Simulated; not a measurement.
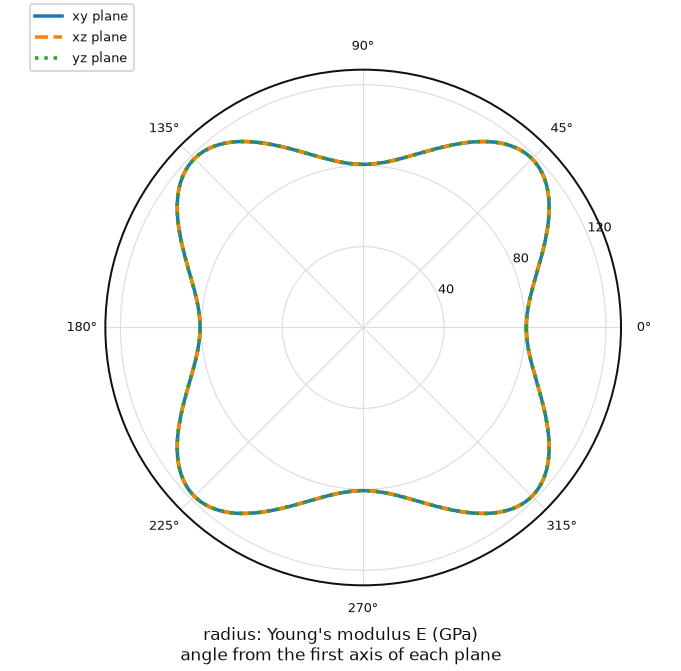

Plotted: Young's modulus as a function of direction in the xy, xz and yz planes for LiF, space group Fm-3m (No. 225) (cell built by us, not taken from a database).

Structure:
```yaml
crystal:
  lattice:
    - [0.00000, 2.03401, 2.03401]
    - [2.03401, 0.00000, 2.03401]
    - [2.03401, 2.03401, 0.00000]
  atoms:
    - { symbol: Li, position: [0.00000, 0.00000, 0.00000] }
    - { symbol: F, position: [0.50000, 0.50000, 0.50000] }
```

Calculation: elastic stress-strain coefficients at zero temperature from small strains of the given cell, Voigt order xx yy zz yz xz xy, Cartesian axes of the cell vectors; plane waves with PAW datasets, Γ-centred k mesh. Level: PBE, no spin polarisation.

| setting | value |
| --- | --- |
| wave cutoff | 420 eV |
| k mesh | 12×12×12 |
| occupations | fixed |
| ions | relaxed |
| strain amplitude | 0.002 |

### Between which limits does E lie over all directions?

Over all directions E runs from 81 to 140 GPa, a ratio of 1.73.

### What is E along the Cartesian axes and along their diagonal?

E is 81 GPa along x, y and z alike, and 140 GPa along the body diagonal x + y + z.

Time and hardware: the PBE elastic-constant run behind this (2 atoms in its input) took 11 s (wall time) on one thread of Arm Neoverse V1, with a peak memory of 0.32 GiB. Command: `dft run input.yaml --threads 1 --pin off --max-ram 2560MiB --backend cpu --events-out ev --progress --plain --runs-dir out`. The host was shared, so the time is rough. The program was a development build.
